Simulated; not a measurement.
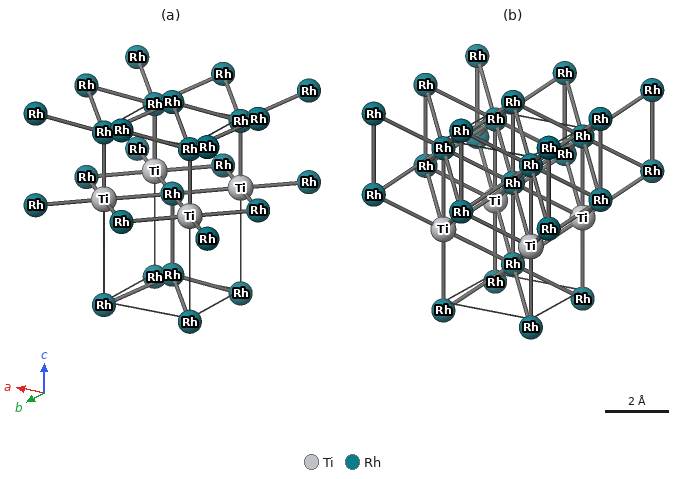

The structure of crystalline TiRh3 (a generated structure, set up in P4mm) (coarse preliminary run) before (left) and after (right) a relaxation, at one scale.

A ball-and-stick model of the cell of the calculation, seen from a free direction.

These are results of DFT PBE, scalar-relativistic, plane waves, PAW, not measurements. Set-up: plane-wave cutoff 420 eV; k-point mesh 6 × 6 × 4; occupations gaussian; smearing width 0.1 eV; no spin polarisation; cell and atoms relaxed; force threshold 0.04 eV/Å; at most 70 steps.

### Describe what moved and what it gained.

The largest move relative to the cell is that of the Ti atom, 0.80 Å along −c. By element the largest moves are Ti 0.80 Å, Rh 0.58 Å. Cell: a = b 3.201 → 3.261 Å (+1.9 %), c 5.862 → 5.510 Å (−6.0 %). Volume −2.4 %. Some distances before and after: Rh–Ti 3.566 → 2.687 Å, Rh–Ti 3.592 → 2.755 Å, Rh–Rh 3.210 → 2.685 Å, Rh–Ti 2.270 → 2.755 Å. New bonds form: Rh–Ti (3.57 → 2.69 Å), Rh–Ti (3.59 → 2.75 Å). Bond angles that change, for instance: Ti–Rh–Ti 179.6° → 118.2°, Rh–Ti–Rh 179.6° → 118.2°, Ti–Rh–Rh 90.2° → 59.1°. The space group (tolerance 0.01 Å) goes from P4mm (No. 99) to P4/mmm (No. 123). After 8 accepted moves (9 points after the start) the energy has fallen by 842 meV per atom. The largest force component goes from 2.4 to 0.0014 eV/Å. Pressure: 31.46 GPa at the start and 0.07 GPa at the end. The SCF was repeated once at an unchanged geometry on a basis and grid sized afresh for the cell, which shifted the energy by 0.2 meV per atom at most. The run took 55 s on 1 thread of Intel(R) Xeon(R) Platinum 8259CL CPU @ 2.50GHz (Skylake/Cascade Lake) (shared host), peak memory 0.41 GiB.
